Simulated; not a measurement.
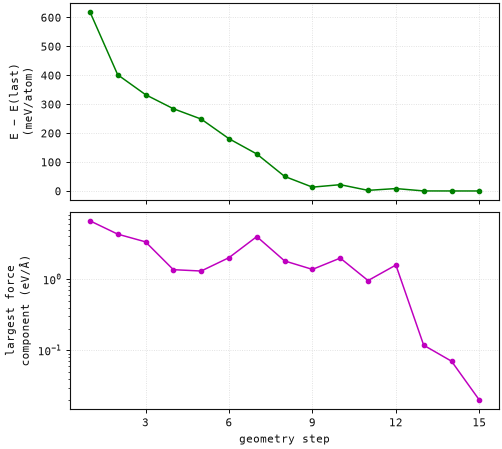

History of a geometry optimisation. Only the atoms move.

The run: C (13 atoms in the cell), by the program, DFT PBE, scalar-relativistic, plane waves, PAW; cutoff 420 eV, 1×1×1 k-mesh, Gaussian smearing of 0.05 eV, collinear spins.

How did the optimisation end?

Answer. The optimisation met its thresholds at geometry 15, counting the start as the first. The energy fell by about 620 meV/atom from the first step to the last. Steps 10 and 12 went uphill and were rejected by the line search. The largest force component goes from about 6.6 eV/Å at the start to 0.02 eV/Å at the end.

By which step was nine tenths of the energy gained?

Answer. By step 8 of 15.

Run time: a run of the PBE relaxation behind this (13 atoms in its input) took 3 min of wall time on 4 threads of Arm Neoverse V2, with a peak memory of 1.6 GiB. The host was shared, and the program was a development build.
